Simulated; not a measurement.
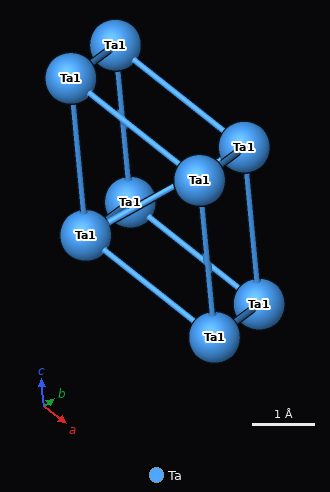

Fig. 1: The structure (ball-and-stick view of the cell of the calculation, seen slightly off an axis; atoms are numbered from 1 in the order of the input). Near neighbours in the crystal (not all of them lie inside the picture): Ta has 8 Ta at 2.93 Å.

**Mending a single-point calculation on Ta**

System: Ta (1 atom in the cell).
Method of the first run: DFT, r2SCAN, plane waves, PAW, no spin polarisation.

The structure is a generated one, with these elements put on the sites of a known structure type; it need not be a known phase. Some settings of this run were made unusual or wrong on purpose. Text and figures count atoms from 1; the logs count them from 0 in places.

**The input, the first run**
```yaml
crystal:
  lattice:
    - [-1.691678, 1.691678, 1.691678]
    - [1.691678, -1.691678, 1.691678]
    - [1.691678, 1.691678, -1.691678]
  atoms:
    - { symbol: Ta, position: [0.0, 0.0, 0.0] }
  symmetry: { tolerance: 0.0003 }
kpoints:
  mp_grid: { grid: [1, 1, 1], shift: [0, 0, 0] }
magnetization:
  spin_polarized: false
scf:
  occupations: { method: fermi_dirac }
  max_iter: 50
hamiltonian:
  pseudopotentials: { kind: paw }
  xc: r2scan
basis:
  ecutwfc: 500
output:
  forces: true
  stress: true
  eigenvalues: true
```

Command:
```bash
dft run input.yaml --threads 1 --pin off --max-ram 2560MiB --backend cpu --events-out ev --progress --plain --runs-dir out
```

Hardware: 1 thread of Intel Xeon @ 2.50GHz (Skylake/Cascade Lake), 16 GiB of memory available, shared host.

**Output, shortened to warnings, some set-up lines, iterations and results (the first run)**
```
Basis set: ecut = 500 eV, 531 PW (Γ), exchange–correlation on 96×96×96 points (64 copies of the dense FFT grid, shifted against one another)
Symmetry: 48 space group operations
k-points: 1
Initial density: superposition of atomic densities (neutral atoms: chi_scale 0, normalization atom), corrected by the library's trained network
[...]
SCF iter   1: F=—  HF=-9945.558411 eV  |F-HF|=—  |Δ(HF+E_count)|=         —  Δρ=9.31e-2  dr2=1.18e0  dr2_τ=8.76e-2  ethr=1.77e-3  ⟨swp⟩=6.0  Hψ=64  notcnv=0
SCF iter   2: F=—  HF=-9945.471506 eV  |F-HF|=—  |Δ(HF+E_count)|=   8.69e-2  Δρ=4.48e-2  dr2=2.25e-1  dr2_τ=1.59e-2  ethr=1.77e-3  ⟨swp⟩=2.0  Hψ=29  notcnv=0
SCF iter   3: F=—  HF=-9945.554046 eV  |F-HF|=—  |Δ(HF+E_count)|=   8.25e-2  Δρ=5.74e-3  dr2=3.54e-3  dr2_τ=1.13e-3  ethr=1.73e-3  ⟨swp⟩=2.0  Hψ=17  notcnv=0
SCF iter   4: F=—  HF=-9945.556369 eV  |F-HF|=—  |Δ(HF+E_count)|=   2.32e-3  Δρ=5.63e-4  dr2=1.97e-5  dr2_τ=2.93e-6  ethr=2.72e-5  ⟨swp⟩=3.0  Hψ=19  notcnv=0
SCF iter   5: F=—  HF=-9945.556421 eV  |F-HF|=—  |Δ(HF+E_count)|=   5.23e-5  Δρ=8.59e-5  dr2=7.58e-7  dr2_τ=1.12e-7  ethr=1.52e-7  ⟨swp⟩=3.0  Hψ=19  notcnv=0
SCF iter   6: F=-9945.556422 eV  HF=-9945.556422 eV  |F-HF|=3.57e-8  |Δ(HF+E_count)|=   1.32e-6  Δρ=1.15e-5  dr2=1.02e-8  dr2_τ=2.11e-9  ethr=7.69e-10  ⟨swp⟩=6.0  Hψ=67  …
SCF 1 converged in 6 iterations: F = -9945.556422 eV  dr2 = 1.02e-8
SCF converged after 6 iterations
Free energy (F): -9945.556422 eV
Harris-Foulkes:  -9945.556422 eV  (|F-HF|=3.57e-8)
Internal energy: -9945.140534 eV  (E = F + TS)
E sigma→0 (E₀):  -9945.348478 eV
Entropy (-TS):   -0.415888 eV (-415.888 meV/atom)
Fermi energy:    18.393701 eV
--- Per-component energies (eV) ---
  E_band       = -120.426823
  E_kinetic    = 368.692477
  E_local      = -612.318907  (includes V_loc(G=0)·N_el)
  E_nonlocal   = 19.842478
  E_hartree    = 217.211391
  E_xc         = -205.425010
  E_vxc        = -223.206859  (∫ρ·V_xc dr)
  E_paw        = -8423.594472  (= ΣΔE_a)
  E_vpaw       = -119.090215  (= ΣTr[D̂ρ^β])
  E_aug_tail   = 0.000078  (compensation charges beyond the density's cutoff)
  E_vtau       = 11.229826  (kinetic-family band-sum trace: ∫τ·v_τ [+ j·A + Jᵃ·Aᵃ] dr)
  E_ewald      = -1308.792288
  E_core_change = -0.756280  (= ΣΔE_core)
  E_smearing   = -0.415888  (= −TS)
  E_closure    = -0.000000  (closes the sum)
  Σ components = -9945.556422   (vs F -9945.556422, Δ=0.00e0)
--- Forces (eV/Å), atoms counted from 1 ---
  atom   1  Ta     0.00000000    -0.00000000    -0.00000000
  max |Σ_I F_I| component: 4.85e-26 eV/Å
--- Stress (GPa, compression-positive) ---
       66.976118       0.000000       0.000000
        0.000000      66.976118      -0.000000
       -0.000000      -0.000000      66.976118
  P = ⅓ Tr σ = 66.9761 GPa (669.761 kbar)
```

### Diagnose this run and give a change of the input that cures it.

This input holds a deliberate fault: one k-point for a small cell (`kpoints.mp_grid.grid`). One point cannot sample the zone of a small cell. The program still converged; that alone doesn't make its numbers results for the intended system.

A run of the same system that converges differs from this input as follows (lines with − go, lines with + come):
```diff
-  mp_grid: { grid: [1, 1, 1], shift: [0, 0, 0] }
+  mp_grid: { grid: [7, 7, 7], shift: [0, 0, 0] }
-  max_iter: 50
```

**Output, shortened to warnings, some set-up lines, iterations and results (the second run)**
```
Basis set: ecut = 500 eV, 531 PW (Γ), exchange–correlation on 96×96×96 points (64 copies of the dense FFT grid, shifted against one another)
Symmetry: 48 space group operations
k-points: 20 of 343
Initial density: superposition of atomic densities (neutral atoms: chi_scale 0, normalization atom), corrected by the library's trained network
[...]
SCF iter   1: F=—  HF=-9944.293091 eV  |F-HF|=—  |Δ(HF+E_count)|=         —  Δρ=5.66e-3  dr2=1.63e-3  dr2_τ=1.21e-2  ethr=1.77e-3  ⟨swp⟩=5.4  Hψ=1315  notcnv=0
SCF iter   2: F=—  HF=-9944.304835 eV  |F-HF|=—  |Δ(HF+E_count)|=   1.17e-2  Δρ=3.25e-3  dr2=6.22e-4  dr2_τ=2.31e-4  ethr=1.25e-5  ⟨swp⟩=2.6  Hψ=507  notcnv=0
SCF iter   3: F=—  HF=-9944.305507 eV  |F-HF|=—  |Δ(HF+E_count)|=   6.73e-4  Δρ=3.99e-4  dr2=1.87e-5  dr2_τ=1.39e-5  ethr=4.79e-6  ⟨swp⟩=2.1  Hψ=319  notcnv=0
SCF iter   4: F=—  HF=-9944.305520 eV  |F-HF|=—  |Δ(HF+E_count)|=   1.30e-5  Δρ=1.41e-4  dr2=1.48e-6  dr2_τ=9.21e-7  ethr=1.44e-7  ⟨swp⟩=2.7  Hψ=332  notcnv=0
SCF iter   5: F=—  HF=-9944.305521 eV  |F-HF|=—  |Δ(HF+E_count)|=   4.95e-7  Δρ=9.32e-5  dr2=6.15e-7  dr2_τ=3.03e-7  ethr=1.13e-8  ⟨swp⟩=1.0  Hψ=219  notcnv=0
SCF iter   6: F=-9944.305521 eV  HF=-9944.305521 eV  |F-HF|=3.23e-9  |Δ(HF+E_count)|=   2.74e-7  Δρ=4.44e-6  dr2=1.18e-9  dr2_τ=9.00e-10  ethr=7.69e-10  ⟨swp⟩=3.0  Hψ=825  …
SCF 1 converged in 6 iterations: F = -9944.305521 eV  dr2 = 1.18e-9
SCF converged after 6 iterations
Free energy (F): -9944.305521 eV
Harris-Foulkes:  -9944.305521 eV  (|F-HF|=3.23e-9)
Internal energy: -9944.271720 eV  (E = F + TS)
E sigma→0 (E₀):  -9944.288620 eV
Entropy (-TS):   -0.033801 eV (-33.801 meV/atom)
Fermi energy:    16.957511 eV
--- Per-component energies (eV) ---
  E_band       = -136.594528
  E_kinetic    = 364.240381
  E_local      = -588.823818  (includes V_loc(G=0)·N_el)
  E_nonlocal   = 14.274379
  E_hartree    = 201.568324
  E_xc         = -203.440532
  E_vxc        = -220.656956  (∫ρ·V_xc dr)
  E_paw        = -8422.541963  (= ΣΔE_a)
  E_vpaw       = -119.896707  (= ΣTr[D̂ρ^β])
  E_aug_tail   = 0.000076  (compensation charges beyond the density's cutoff)
  E_vtau       = 11.131642  (kinetic-family band-sum trace: ∫τ·v_τ [+ j·A + Jᵃ·Aᵃ] dr)
  E_ewald      = -1308.792288
  E_core_change = -0.756280  (= ΣΔE_core)
  E_smearing   = -0.033801  (= −TS)
  E_closure    = 0.000000  (closes the sum)
  Σ components = -9944.305521   (vs F -9944.305521, Δ=0.00e0)
--- Forces (eV/Å), atoms counted from 1 ---
  atom   1  Ta    -0.00000000    -0.00000000     0.00000000
  max |Σ_I F_I| component: 1.44e-32 eV/Å
--- Stress (GPa, compression-positive) ---
      -13.158513       0.000000      -0.000000
        0.000000     -13.158513       0.000000
        0.000000      -0.000000     -13.158513
  P = ⅓ Tr σ = -13.1585 GPa (-131.585 kbar)
```

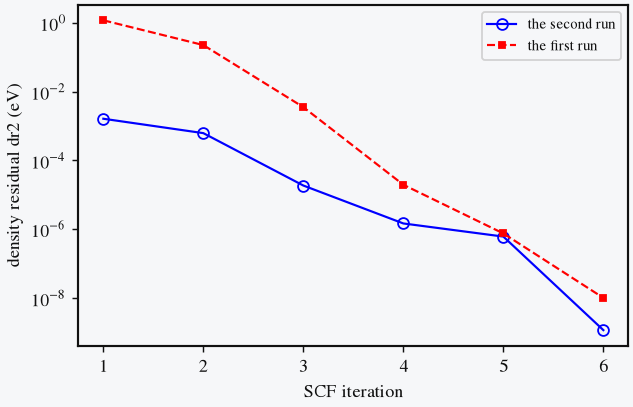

Fig. 2: Convergence of the two runs: density residual dr2 against the SCF iteration. The second run takes 6 iterations in all, and the first run takes 6.

**The two runs side by side**

| quantity | the first run | the second run |
| --- | --- | --- |
| outcome | converged | converged |
| free energy per atom (eV) | −9945.5564 | −9944.3055 |
| energy per atom, smearing taken to zero (eV) | −9945.3485 | −9944.2886 |
| pressure (GPa) | 66.98 | −13.16 |
| largest force (eV/Å) | 0.000 | 0.000 |
| SCF iterations | 6 | 6 |
| irreducible k-points | 1 | 20 |
| plane waves at Γ | 531 | 531 |
| wall time (shared host) | 0.91 s | 1.4 s |

The free energy of the second run is 1250.9 meV per atom higher, which comes mainly from the change of mesh; a solver setting shouldn't move a converged energy. The pressure goes from 66.98 to −13.16 GPa. The number of SCF iterations is the same. The irreducible k-points go from 1 to 20.

Notes on the second run: Spin–orbit coupling is left out, which matters for Ta. The cell is under a tension of 13.2 GPa at this level, so it is not at its volume of zero pressure.
